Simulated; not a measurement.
# Single-point calculation, with input and output: RbSmS₂ (part 2 of 2)

RbSmS₂ (4 atoms in the cell); DFT PBE+U, scalar-relativistic, plane waves, PAW, Ueff = 6 eV on Sm f, no spin polarisation; cutoff 420 eV, 6×6×6 k-mesh, Gaussian smearing of 0.05 eV. It belongs to a series of runs on one base structure; here: no spin polarisation.

**Output, continued**
```
SCF iter  82: F=—  HF=-13316.090328 eV  |F-HF|=—  |Δ(HF+E_count)|=   1.42e-4  Δρ=1.61e-4  dr2=1.23e-5  ethr=3.43e-9  ⟨swp⟩=5.4  Hψ=5412  notcnv=0  defer=19
SCF iter  83: F=—  HF=-13316.090523 eV  |F-HF|=—  |Δ(HF+E_count)|=   1.94e-4  Δρ=9.62e-5  dr2=8.44e-6  ethr=3.43e-9  ⟨swp⟩=4.5  Hψ=5077  notcnv=0  defer=19
SCF iter  84: F=—  HF=-13316.091596 eV  |F-HF|=—  |Δ(HF+E_count)|=   1.07e-3  Δρ=5.35e-5  dr2=5.47e-7  ethr=3.43e-9  ⟨swp⟩=5.4  Hψ=5671  notcnv=0  defer=19
SCF iter  85: F=—  HF=-13316.092178 eV  |F-HF|=—  |Δ(HF+E_count)|=   5.82e-4  Δρ=8.99e-5  dr2=3.13e-6  ethr=1.48e-9  ⟨swp⟩=5.4  Hψ=5493  notcnv=0  defer=19
SCF iter  86: F=—  HF=-13316.092107 eV  |F-HF|=—  |Δ(HF+E_count)|=   7.08e-5  Δρ=6.41e-4  dr2=2.54e-4  ethr=1.48e-9  ⟨swp⟩=6.7  Hψ=7584  notcnv=0  defer=21  recentre
SCF iter  87: F=—  HF=-13316.092968 eV  |F-HF|=—  |Δ(HF+E_count)|=   8.60e-4  Δρ=4.47e-4  dr2=1.27e-4  ethr=1.48e-9  ⟨swp⟩=3.9  Hψ=3946  notcnv=0  defer=20
SCF iter  88: F=—  HF=-13316.093157 eV  |F-HF|=—  |Δ(HF+E_count)|=   1.90e-4  Δρ=6.05e-4  dr2=1.85e-4  ethr=1.48e-9  ⟨swp⟩=6.3  Hψ=6876  notcnv=0  defer=20
SCF iter  89: F=—  HF=-13316.093726 eV  |F-HF|=—  |Δ(HF+E_count)|=   5.69e-4  Δρ=2.20e-4  dr2=5.44e-5  ethr=1.48e-9  ⟨swp⟩=6.4  Hψ=7247  notcnv=0  defer=20
SCF iter  90: F=—  HF=-13316.093031 eV  |F-HF|=—  |Δ(HF+E_count)|=   6.96e-4  Δρ=4.89e-4  dr2=6.54e-5  ethr=1.48e-9  ⟨swp⟩=5.8  Hψ=6805  notcnv=0  defer=19  recentre
SCF iter  91: F=—  HF=-13316.092585 eV  |F-HF|=—  |Δ(HF+E_count)|=   4.46e-4  Δρ=6.75e-4  dr2=2.53e-4  ethr=1.48e-9  ⟨swp⟩=5.0  Hψ=5487  notcnv=0  defer=19
SCF iter  92: F=—  HF=-13316.093621 eV  |F-HF|=—  |Δ(HF+E_count)|=   1.04e-3  Δρ=2.25e-4  dr2=3.71e-5  ethr=1.48e-9  ⟨swp⟩=6.3  Hψ=7317  notcnv=0  defer=19
SCF iter  93: F=—  HF=-13316.094213 eV  |F-HF|=—  |Δ(HF+E_count)|=   5.92e-4  Δρ=9.50e-5  dr2=9.81e-6  ethr=1.48e-9  ⟨swp⟩=5.1  Hψ=5563  notcnv=0  defer=20
SCF iter  94: F=—  HF=-13316.094437 eV  |F-HF|=—  |Δ(HF+E_count)|=   2.24e-4  Δρ=1.38e-4  dr2=4.29e-6  ethr=1.48e-9  ⟨swp⟩=5.6  Hψ=5925  notcnv=0  defer=20  recentre
SCF iter  95: F=—  HF=-13316.094544 eV  |F-HF|=—  |Δ(HF+E_count)|=   1.07e-4  Δρ=4.79e-5  dr2=1.66e-6  ethr=1.48e-9  ⟨swp⟩=2.3  Hψ=2981  notcnv=0  defer=19
SCF iter  96: F=—  HF=-13316.094649 eV  |F-HF|=—  |Δ(HF+E_count)|=   1.05e-4  Δρ=5.86e-5  dr2=3.62e-6  ethr=1.48e-9  ⟨swp⟩=5.3  Hψ=4706  notcnv=0  defer=19
SCF iter  97: F=—  HF=-13316.094665 eV  |F-HF|=—  |Δ(HF+E_count)|=   1.56e-5  Δρ=5.09e-5  dr2=1.32e-6  ethr=1.48e-9  ⟨swp⟩=3.2  Hψ=3408  notcnv=0  defer=19
SCF iter  98: F=—  HF=-13316.094704 eV  |F-HF|=—  |Δ(HF+E_count)|=   3.87e-5  Δρ=3.97e-5  dr2=3.07e-7  ethr=1.48e-9  ⟨swp⟩=6.1  Hψ=8508  notcnv=0
SCF iter  99: F=—  HF=-13316.094850 eV  |F-HF|=—  |Δ(HF+E_count)|=   1.46e-4  Δρ=4.24e-5  dr2=1.93e-6  ethr=8.29e-10  ⟨swp⟩=3.5  Hψ=8073  notcnv=0
SCF iter 100: F=—  HF=-13316.094888 eV  |F-HF|=—  |Δ(HF+E_count)|=   3.80e-5  Δρ=1.55e-4  dr2=2.29e-5  ethr=8.29e-10  ⟨swp⟩=3.4  Hψ=7933  notcnv=0  recentre
SCF iter 101: F=—  HF=-13316.094902 eV  |F-HF|=—  |Δ(HF+E_count)|=   1.35e-5  Δρ=6.96e-5  dr2=6.71e-6  ethr=8.29e-10  ⟨swp⟩=3.7  Hψ=7464  notcnv=0
Mixer restart at iter 101: flushing history
iteration 101: the SCF's residuals had fallen too slowly under its mixing. It goes on by minimising its free energy, and can end on another state than longer mixing would; under `scf.algorithm: density_mixing` no SCF does so, but by `scf.convergence.dm_fallback`
SCF iter 102: F=—  HF=-13316.094918 eV  |F-HF|=—  |Δ(HF+E_count)|=   1.68e-5  Δρ=3.42e-5  dr2=6.24e-7  ethr=8.29e-10  ⟨swp⟩=3.0  Hψ=14369  notcnv=0
SCF iter 103: F=—  HF=-13316.095022 eV  |F-HF|=—  |Δ(HF+E_count)|=   1.04e-4  Δρ=2.82e-5  dr2=3.54e-7  ethr=8.29e-10  ⟨swp⟩=3.8  Hψ=7431  notcnv=0
SCF iter 104: F=—  HF=-13316.095070 eV  |F-HF|=—  |Δ(HF+E_count)|=   4.73e-5  Δρ=3.05e-5  dr2=2.15e-6  ethr=8.29e-10  ⟨swp⟩=3.8  Hψ=7078  notcnv=0
SCF iter 105: F=—  HF=-13316.095081 eV  |F-HF|=—  |Δ(HF+E_count)|=   1.10e-5  Δρ=6.56e-6  dr2=9.83e-8  ethr=2.70e-10  ⟨swp⟩=5.9  Hψ=8768  notcnv=0
SCF iter 106: F=-13316.095085 eV  HF=-13316.095085 eV  |F-HF|=4.09e-9  |Δ(HF+E_count)|=   3.88e-6  Δρ=7.67e-6  dr2=2.38e-8  ethr=2.66e-10  ⟨swp⟩=5.0  Hψ=8641  notcnv=0
SCF iter 107: F=-13316.095085 eV  HF=-13316.095085 eV  |F-HF|=4.08e-9  |Δ(HF+E_count)|=  1.46e-11  Δρ=7.67e-6  dr2=2.38e-8  ethr=6.42e-11  ⟨swp⟩=3.3  Hψ=7978  notcnv=0
SCF 1, on 23 bands, converged in 107 iterations: F = -13316.095085 eV; the run's SCF on all bands comes behind
  greatest PAW one-centre occupation: 0.988 electrons in one spin orbital (limit 2), on the Sm atom at site 1 (counted from 0), in its partial waves of l = 0
The result of the SCF on 23 bands, without a stress, told ahead of the SCF on all bands, whose result is the run's:
SCF converged after 107 iterations
Stability not told: the SCF's own minimisation came to no verdict on its close, and a probe of this close did not settle it; the lowest value that the minimisation read is 5.3e-3 (residual 6.9e-5): no lower mode is shown, and none is ruled out
Free energy (F): -13316.095085 eV
Harris-Foulkes:  -13316.095085 eV  (|F-HF|=4.08e-9)
Internal energy: -13316.088147 eV  (E = F + TS)
E sigma→0 (E₀):  -13316.091616 eV
Entropy (-TS):   -0.006937 eV (-1.734 meV/atom)
Fermi energy:    6.051676 eV
--- Per-component energies (eV) ---
  E_band       = -132.069880
  E_kinetic    = 751.831724
  E_local      = -2784.771163  (includes V_loc(G=0)·N_el)
  E_nonlocal   = 613.285337
  E_hartree    = 1029.155812
  E_xc         = -507.233061
  E_vxc        = -512.070334  (∫ρ·V_xc dr)
  E_hubbard    = 1.432732  (on-site DFT+U / exact-exchange correction)
  E_vhub       = -13.554769  (the Hubbard potential's part of the band-sum identity)
  E_paw        = -10031.935195  (= ΣΔE_a)
  E_vpaw       = -245.104326  (= ΣTr[D̂ρ^β])
  E_aug_tail   = 0.000002  (compensation charges beyond the density's cutoff)
  E_ewald      = -2387.854335
  E_smearing   = -0.006937  (= −TS)
  E_closure    = 0.000000  (closes the sum)
  Σ components = -13316.095085   (vs F -13316.095085, Δ=0.00e0)
--- Forces (eV/Å), atoms counted from 1 ---
  atom   1  Rb     0.00000000     0.00000000     0.00000000
  atom   2  Sm    -0.00000000     0.00000000    -0.00000000
  atom   3  S      0.09125489    -0.05268603    -0.27396905
  atom   4  S     -0.09125489     0.05268603     0.27396905
  max |Σ_I F_I| component: 5.55e-17 eV/Å
--- Band table (eV; the first three rows and the last of 68) ---
  k-point 0: bands = ["-31.9002", "-19.6306", "-11.8189", "-11.5258", "-11.4446", "-5.0564", "-4.7450", "-3.6025", "-3.6013", "-3.1764", "3.5211", "4.3592", "4.4582", "4.5037", "4.5546", "5.1464", "5.9938", "6.2997", "6.7875", "9.7186", "10.0969", "10.1769", "10.2938"]
  k-point 1: bands = ["-31.8965", "-19.6211", "-11.7939", "-11.6150", "-11.4692", "-4.9204", "-4.7190", "-3.6705", "-3.6309", "-3.2878", "3.7924", "4.2983", "4.4366", "4.5347", "4.6485", "4.8930", "5.8373", "6.0441", "6.3738", "9.8778", "10.2721", "10.4106", "10.5605"]
  k-point 2: bands = ["-31.8891", "-19.6020", "-11.8054", "-11.7379", "-11.4982", "-4.8676", "-4.5109", "-3.7529", "-3.6872", "-3.4763", "3.8303", "4.2557", "4.4069", "4.5497", "4.7718", "4.8292", "5.5400", "5.7335", "6.0199", "9.4493", "10.3746", "10.6221", "10.7824"]
  k-point 67: bands = ["-31.9002", "-19.6306", "-11.8174", "-11.5258", "-11.4444", "-5.3182", "-4.2898", "-3.6028", "-3.6015", "-3.3978", "3.9692", "4.2421", "4.4493", "4.5537", "4.6059", "5.1081", "5.3744", "6.1668", "6.7124", "10.1905", "10.2729", "10.3264", "10.3654"]
Bands: 26, of which v1, the nominal top of the filled ones, is band 19 counted from 1 (18 counted from 0)
Initial density: handed on by an earlier stage of this run
iter 1 solved again at ethr=6.02e-8 eV; its pass at ethr=3.10e-3 eV (dr2=2.23e-5 eV) is discarded
SCF iter   1: F=—  HF=-13316.095085 eV  |F-HF|=—  |Δ(HF+E_count)|=         —  Δρ=7.71e-6  dr2=2.55e-8  ethr=6.02e-8  ⟨swp⟩=3.9  Hψ=14120  notcnv=0
preconditioner: auto → LDOS  [metal: Δε(μ)=0.012 eV  Ē_g=11.250 eV  σ=0.050 eV  W_gap=0.13  n_scr=28 (ndim 8)  ℏωp=20.0 eV  f_vac=0.035  D(μ)=5.55/eV (n_scr^D=42)  β→1.0]
SCF iter   2: F=—  HF=-13316.095085 eV  |F-HF|=—  |Δ(HF+E_count)|=   6.13e-8  Δρ=2.33e-5  dr2=7.02e-7  ethr=6.90e-11  ⟨swp⟩=8.2  Hψ=9713  notcnv=0
SCF iter   3: F=—  HF=-13316.095085 eV  |F-HF|=—  |Δ(HF+E_count)|=   1.78e-8  Δρ=2.47e-5  dr2=6.54e-7  ethr=6.90e-11  ⟨swp⟩=2.0  Hψ=3031  notcnv=0
SCF iter   4: F=-13316.095085 eV  HF=-13316.095085 eV  |F-HF|=5.97e-8  |Δ(HF+E_count)|=   1.40e-8  Δρ=9.49e-6  dr2=8.51e-8  ethr=6.90e-11  ⟨swp⟩=2.0  Hψ=6201  notcnv=0
SCF 2 converged in 4 iterations: F = -13316.095085 eV  dr2 = 8.51e-8
```

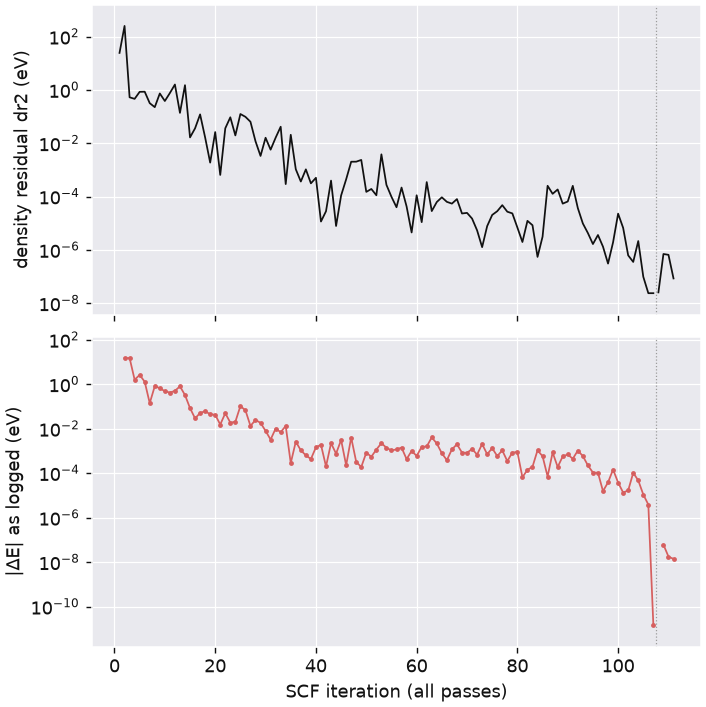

*Convergence of the self-consistent field: density residual dr2 and size of the energy change against the SCF iteration. The dotted line parts a first SCF on fewer bands from the closing SCF on all bands, which starts from the first one's density.*

The passes take 107 and 4 iterations.

```
SCF converged after 111 iterations (107 of them on 23 bands)
Stability not told: the check came to no verdict; the value that it reports is 5.7e-3 (residual 2.4e-2): no lower mode is shown, and none is ruled out
Free energy (F): -13316.095085 eV
Harris-Foulkes:  -13316.095085 eV  (|F-HF|=5.97e-8)
Internal energy: -13316.088148 eV  (E = F + TS)
E sigma→0 (E₀):  -13316.091616 eV
Entropy (-TS):   -0.006937 eV (-1.734 meV/atom)
Fermi energy:    6.051645 eV
--- Per-component energies (eV) ---
  E_band       = -132.070105
  E_kinetic    = 751.830891
  E_local      = -2784.788759  (includes V_loc(G=0)·N_el)
  E_nonlocal   = 613.291361
  E_hartree    = 1029.169986
  E_xc         = -507.232136
  E_vxc        = -512.069143  (∫ρ·V_xc dr)
  E_hubbard    = 1.432636  (on-site DFT+U / exact-exchange correction)
  E_vhub       = -13.554771  (the Hubbard potential's part of the band-sum identity)
  E_paw        = -10031.937794  (= ΣΔE_a)
  E_vpaw       = -245.105387  (= ΣTr[D̂ρ^β])
  E_aug_tail   = 0.000002  (compensation charges beyond the density's cutoff)
  E_ewald      = -2387.854335
  E_smearing   = -0.006937  (= −TS)
  E_closure    = 0.000000  (closes the sum)
  Σ components = -13316.095085   (vs F -13316.095085, Δ=0.00e0)
--- Forces (eV/Å), atoms counted from 1 ---
  atom   1  Rb     0.00000000     0.00000000     0.00000000
  atom   2  Sm     0.00000000     0.00000000     0.00000000
  atom   3  S      0.09124452    -0.05268005    -0.27397403
  atom   4  S     -0.09124452     0.05268005     0.27397403
  max |Σ_I F_I| component: 1.39e-17 eV/Å
--- Stress (GPa, compression-positive) ---
        2.084222      -0.714154      -0.360705
       -0.714154       1.259588       0.208253
       -0.360566       0.208173       2.548194
  P = ⅓ Tr σ = 1.9640 GPa (19.640 kbar)
--- Band table (eV; the first three rows and the last of 68) ---
  k-point 0: bands = ["-31.9002", "-19.6306", "-11.8190", "-11.5259", "-11.4445", "-5.0564", "-4.7450", "-3.6026", "-3.6013", "-3.1764", "3.5211", "4.3593", "4.4582", "4.5037", "4.5546", "5.1463", "5.9939", "6.2997", "6.7875", "9.7186", "10.0968", "10.1769", "10.2938", "10.4631", "10.8360", "10.8529"]
  k-point 1: bands = ["-31.8965", "-19.6211", "-11.7940", "-11.6151", "-11.4691", "-4.9204", "-4.7190", "-3.6705", "-3.6309", "-3.2878", "3.7924", "4.2984", "4.4366", "4.5347", "4.6485", "4.8930", "5.8373", "6.0441", "6.3738", "9.8778", "10.2721", "10.4104", "10.5605", "10.7760", "10.8496", "10.8772"]
  k-point 2: bands = ["-31.8891", "-19.6020", "-11.8055", "-11.7380", "-11.4981", "-4.8676", "-4.5109", "-3.7529", "-3.6872", "-3.4763", "3.8303", "4.2557", "4.4069", "4.5496", "4.7718", "4.8292", "5.5400", "5.7335", "6.0199", "9.4493", "10.3744", "10.6221", "10.7826", "10.8262", "11.1275", "11.4659"]
  k-point 67: bands = ["-31.9002", "-19.6306", "-11.8175", "-11.5259", "-11.4444", "-5.3182", "-4.2898", "-3.6028", "-3.6015", "-3.3978", "3.9692", "4.2422", "4.4493", "4.5537", "4.6059", "5.1080", "5.3745", "6.1668", "6.7124", "10.1905", "10.2729", "10.3263", "10.3654", "10.6769", "10.8345", "10.8889"]
Occupation matrices written to [file]
--- Löwdin populations: 4 sites ---
  site symbol       q [e]
     0     Rb      8.2219
     1     Sm     15.7638
     2      S      6.4510
     3      S      6.4510
  spilling = 0.003035 (of n_electrons = 37.000000)
--- Occupation matrices: 1 shell (run DFT+U table (all-electron-ortho-atomic); ε = 1.57e-2) ---
  Sm1 f_4F: site group C2h (2/m)
  Sm1 f_4F -      Tr n = 2.7368  λ = 0.004 0.005 0.006 0.011 0.725 0.988 0.998  [4× x(x2-3y2) 0.24 (T2u 0.64) Au(0.50) | z(x2-y2) 0.50 (T1u 0.94) Au(1.00) | 2× y(3x2-y2) 0.40 (A2u 0.43) Bu(1.00)]
  Tr n, λ and their labels are of the run-group-symmetrised matrices; stabiliser: 8 of 8 elements of G0×{1,Θ} (closed), max defect 1.6e-15 at τ = 3.3e-3
```

**File populations.tsv**
```
# site	symbol	l	j	q
# orbitals = lowdin
# n_electrons = 37.000000
# spilling = 0.003035
# projection_atom_Rb: [Ar 3d10] 4s2 4p6 5s1
# projection_atom_Sm: [Kr 4d10] 4f6 5s2 5p6 5d0 6s2
# projection_atom_S: [Ne] 3s2 3p4
0	Rb	0_4S	-	1.959874
0	Rb	0_5S	-	0.289051
0	Rb	1_4P	-	5.973004
1	Sm	0_5S	-	1.941703
1	Sm	0_6S	-	0.443506
1	Sm	1_5P	-	5.983630
1	Sm	2_5D	-	1.892168
1	Sm	3_4F	-	5.502806
2	S	0_3S	-	1.673963
2	S	1_3P	-	4.777024
3	S	0_3S	-	1.673963
3	S	1_3P	-	4.777024
```

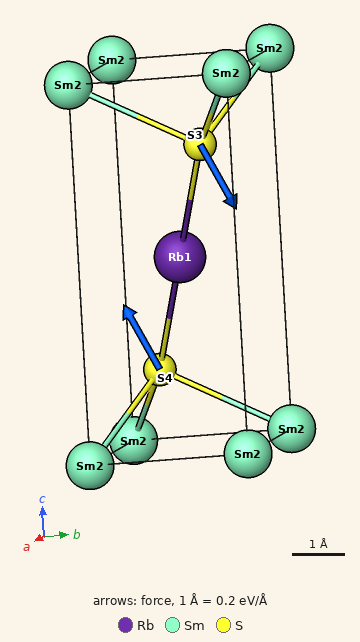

*Forces on the atoms as blue arrows (ball-and-stick view of the reduced cell, seen slightly off an axis; atoms are numbered from 1 in the order of the input).*

The largest act on S3, S4 (0.29 eV/Å). The geometry is not a stationary point of this energy.

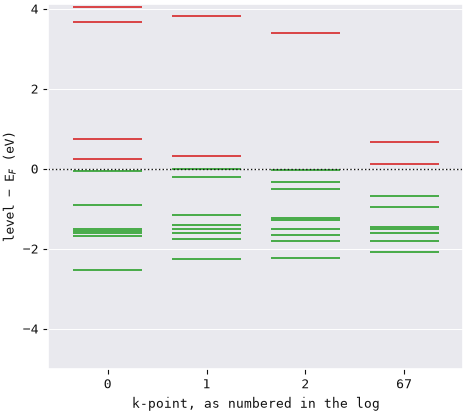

*Kohn–Sham levels near the Fermi level (dotted) at the few k-points that the log prints; levels within 0.02 eV of each other stand side by side.*

The system is metallic on the full mesh.

This output came from the following input.

**The input**
```yaml
crystal:
  lattice:
    - [2.0771338348, 1.1912249054, 7.5879651746]
    - [-2.0830519239, 1.202650589, 7.5877782707]
    - [0.0069358877, -2.3944631207, 7.5879651746]
  atoms:
    - { symbol: Rb, position: [0.5, 0.5, 0.5] }
    - { symbol: Sm, position: [0.0, 0.0, 0.0] }
    - { symbol: S, position: [0.2685200043, 0.2670215696, 0.2685200043] }
    - { symbol: S, position: [0.7314799957, 0.7329784304, 0.7314799957] }
basis:
  ecutwfc: 420
  ecutrho_ratio: 4
kpoints:
  mp_grid: { grid: [6, 6, 6] }
hamiltonian:
  xc: pbe
  hubbard: { sites: [{ species: Sm, l: f, u_eff: 6.0 }] }
scf:
  occupations: { method: gaussian, width: 0.05 }
output:
  forces: true
  stress: true
  eigenvalues: true
  populations: true
  hubbard: { sites: [{ species: Sm, l: f }] }
```

Run as:
```bash
dft run input.yaml --threads 4 --pin off --max-ram 9216MiB --backend cpu --events-out ev --progress --plain --runs-dir out
```

**Summary**

- outcome: converged
- space group (tolerance 0.01 Å): C2/m (12)
- electrons treated: 37
- free energy: −13316.0951 eV
- Fermi energy: 6.052 eV
- gap on the k-point mesh: none (metallic)
- pressure: 1.96 GPa
- largest force (length of the vector): 0.294 eV/Å
- hardware: 4 threads of Arm Neoverse V1, 24 GiB of memory available, shared host
- wall time: 1.7 min (CPU time 6.6 min)
- peak memory: 0.79 GiB

**Remarks**

The electronic state found may not be the lowest one. Notes on the run: no lower state was ruled out. The f shell of Sm is treated without spin polarisation or a localised state, so a metallic result may be an artefact of the set-up. DFT+U on an f shell has many self-consistent states, and spin–orbit coupling is left out here.
